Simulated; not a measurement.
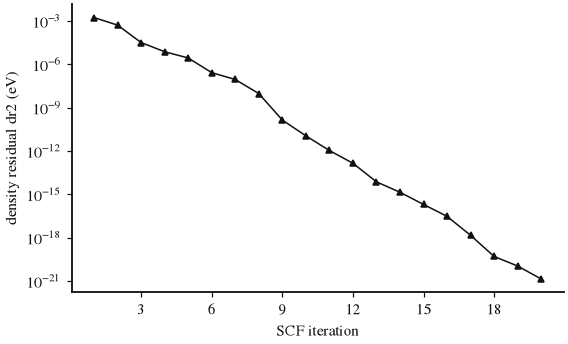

The plot shows the SCF iterations of a calculation: density residual dr2. The starting density is a sum of atomic densities corrected by a trained network.

LuPO$_{4}$ (12 atoms in the cell), run with an electronic-structure code.

```
crystal:
  lattice:
    - [-3.4411420492, 3.4411420492, 2.9986043034]
    - [3.4411420492, -3.4411420492, 2.9986043034]
    - [3.4411420492, 3.4411420492, -2.9986043034]
  atoms:
    - { symbol: P, position: [0.5, 0.5, 0.0] }
    - { symbol: P, position: [0.25, 0.75, 0.5] }
    - { symbol: Lu, position: [0.75, 0.25, 0.5] }
    - { symbol: Lu, position: [0.0, 0.0, 0.0] }
    - { symbol: O, position: [0.1611392072, 0.3369697075, 0.8241694997] }
    - { symbol: O, position: [0.5888607928, 0.9130302925, 0.6758305003] }
    - { symbol: O, position: [0.2371997922, 0.9130302925, 0.3241694997] }
    - { symbol: O, position: [0.5128002078, 0.3369697075, 0.1758305003] }
    - { symbol: O, position: [0.6630302925, 0.8388607928, 0.1758305003] }
    - { symbol: O, position: [0.0869697075, 0.7628002078, 0.6758305003] }
    - { symbol: O, position: [0.0869697075, 0.4111392072, 0.3241694997] }
    - { symbol: O, position: [0.6630302925, 0.4871997922, 0.8241694997] }
basis:
  ecutwfc: 420
  ecutrho_ratio: 4
kpoints:
  mp_grid: { grid: [6, 6, 6] }
hamiltonian:
  xc: pbe
scf:
  occupations: { method: gaussian, width: 0.05 }
  convergence: { dr2_threshold: 1.0e-20 }
  max_iter: 80
output:
  forces: true
  stress: true
```

Run as:
```bash
dft run input.yaml --threads 4 --pin off --max-ram 8192MiB --backend cpu --events-out ev --progress --plain --runs-dir out
```

Was self-consistency reached?

Answer. It converged, after 20 iterations. The residual falls at every step.

Is anything amiss with this input?

Answer. The input holds an odd setting (a threshold meant to be out of reach), but it does no harm here: the energy lies within 1 meV per atom of a run with usual settings.

Run times: of two timed runs behind this (inputs of 12 atoms), the shorter took 9.2 s of wall time and the longer 31 s, on 4 threads of Arm Neoverse V2. Among them: PBE single point, 31 s. The hosts were shared with other jobs. The program was a development build.
